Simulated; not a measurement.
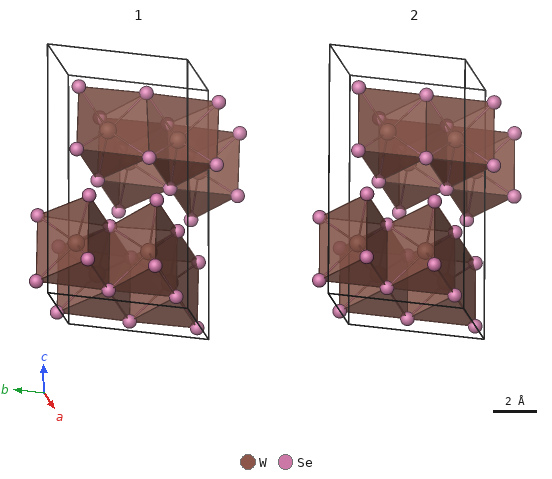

Two geometries of crystalline WSe$_{2}$ (built on the 2H (MoS2) bulk type), drawn at one scale. One is the start of a relaxation, the other its converged end. The picture is a polyhedral view of the cell of the calculation, repeated 2 × 1 × 1 with one cell outlined, seen from a free direction.

The calculation used DFT, PBEsol, plane waves, PAW. Set-up: plane-wave cutoff 420 eV; k-point mesh 6 × 6 × 2; occupations fermi dirac; smearing width 0.05 eV; no spin polarisation; cell and atoms relaxed; force threshold 0.01 eV/Å; at most 120 steps.

Question: Which geometry has the lower energy?

Answer: Structure 2 is the relaxed one. Case: shaken. The energy falls by 0.928 eV per cell of the calculation in 5 accepted moves (6 points after the start). The largest force component goes from 2.3 to 0.0058 eV/Å. Pressure: −4.99 GPa at the start and 0.01 GPa at the end. The SCF was repeated once at an unchanged geometry on a basis and grid sized afresh for the cell, which shifted the energy by 1.7 meV per cell of the calculation at most. The largest move relative to the cell is that of a Se atom, 0.13 Å roughly along [−3 2 1]. By element the largest moves are Se 0.13 Å, W 0.09 Å. Cell: a 3.296 → 3.272 Å (−0.7 %), b 6.747 → 6.542 Å (−3.0 %), c 13.210 → 13.221 Å (+0.1 %), α 89.4° → 90.0°, β 90.2° → 90.0°, γ 119.9° → 120.0°. Volume −3.8 %. Near-neighbour distances that change, for instance: Se–W 2.724 → 2.524 Å, Se–W 2.698 → 2.524 Å, Se–W 2.644 → 2.524 Å, Se–W 2.616 → 2.524 Å. Among the angles between lasting bonds that change: Se–W–Se 141.6° → 136.1°, Se–W–Se 86.3° → 80.8°, Se–W–Se 78.2° → 83.1°. The space group (tolerance 0.01 Å) goes from P1 (No. 1) to P6_3/mmc (No. 194).

Timing: the PBEsol relaxation behind this (12 atoms in its input) took 2.3 min of wall time on one NVIDIA H100 GPU, with 2 threads of AMD EPYC 7R13 (Zen 3). The host was shared, and the program was a development build.
